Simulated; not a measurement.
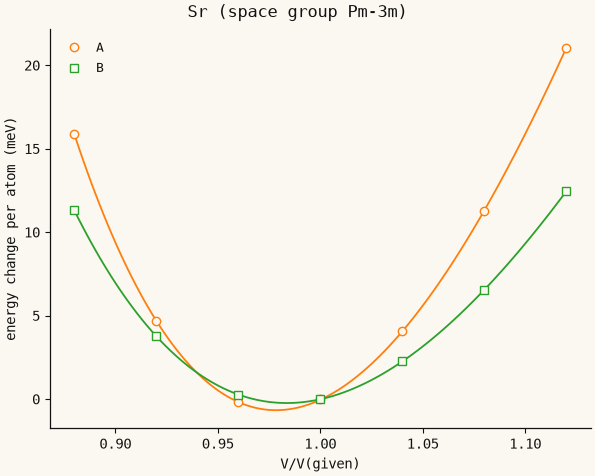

The figure shows the energy change per atom against V/V(given), with one curve for each functional, for Sr (space group Pm-3m). The labels are replaced by letters. In alphabetical order the cases are: BLYP; LDA.

How it was computed, with an electronic-structure code: plane-wave DFT, scalar-relativistic PAW made under PBE with cores redone for the functional, no dispersion; the given relaxed cell is scaled uniformly, energy at zero smearing counts from the unscaled cell, pressure at the given Fermi-Dirac smearing is positive in compression. All runs: no spin polarisation.

- wave cutoff: 420 eV
- smearing width: 0.1 eV

### Which letter stands for which functional?

A: LDA; B: BLYP.

Time and hardware: 14 timed runs behind this took 0.49 to 1.4 s of wall time each (median 0.71 s), on 2 threads of Arm Neoverse V1 or Intel Xeon 6975P-C (Granite Rapids). The hosts were shared with other jobs. The program was a development build.
